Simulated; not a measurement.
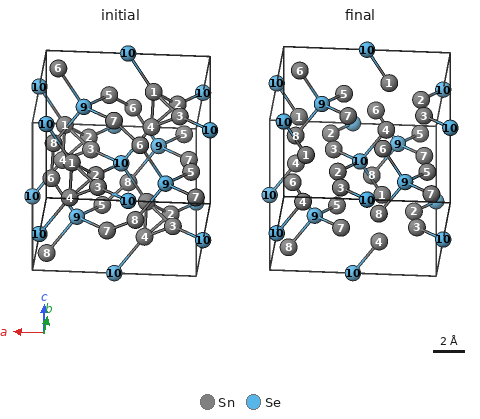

The structure of solid Sn₄Se (a generated structure, set up in Fd-3m) (coarse preliminary run) before (left) and after (right) a relaxation, at one scale.

The picture is a ball-and-stick view of the conventional cell (4 times the calculation's cell), seen from a free direction. Lengths and directions refer to the drawn axes.

These are results of DFT PBE, scalar-relativistic, plane waves, PAW, not measurements. (plane-wave cutoff 420 eV; k-point mesh 4 × 4 × 4; occupations gaussian; smearing width 0.1 eV; no spin polarisation; cell and atoms relaxed; force threshold 0.04 eV/Å; at most 70 steps)

> Summarise the run.

The energy falls by 1815 meV per atom in 5 accepted moves (6 points after the start). Largest force component: 8.5 eV/Å at the start, 0.017 eV/Å at the end. Pressure: 24.36 GPa at the start and −0.18 GPa at the end. The SCF was repeated once at an unchanged geometry on a basis and grid sized afresh for the cell, which shifted the energy by 0.2 meV per atom at most. The largest moves relative to the cell, 0.46 Å, are those of 8 atoms (Sn1, Sn2, Sn3, Sn4 and others). Sn8 goes along [−1 1 1]. Se stays in place. The volume changes by +5.2 %, with a = b = c 10.691 → 10.872 Å (+1.7 %). Among the contacts that change: Sn1–Sn2 2.416 → 3.215 Å, Sn1–Se10 3.150 → 2.739 Å. Near contacts open: Sn1–Sn2 (2.42 → 3.21 Å), Sn1–Sn3 (2.42 → 3.21 Å), Sn1–Sn4 (2.42 → 3.21 Å), Sn2–Sn3 (2.42 → 3.21 Å). The space group stays Fd-3m (No. 227). The run took 81 s on 1 thread of Intel(R) Xeon(R) Platinum 8375C CPU @ 2.90GHz (Ice Lake), on a shared host, peak memory 0.72 GiB.
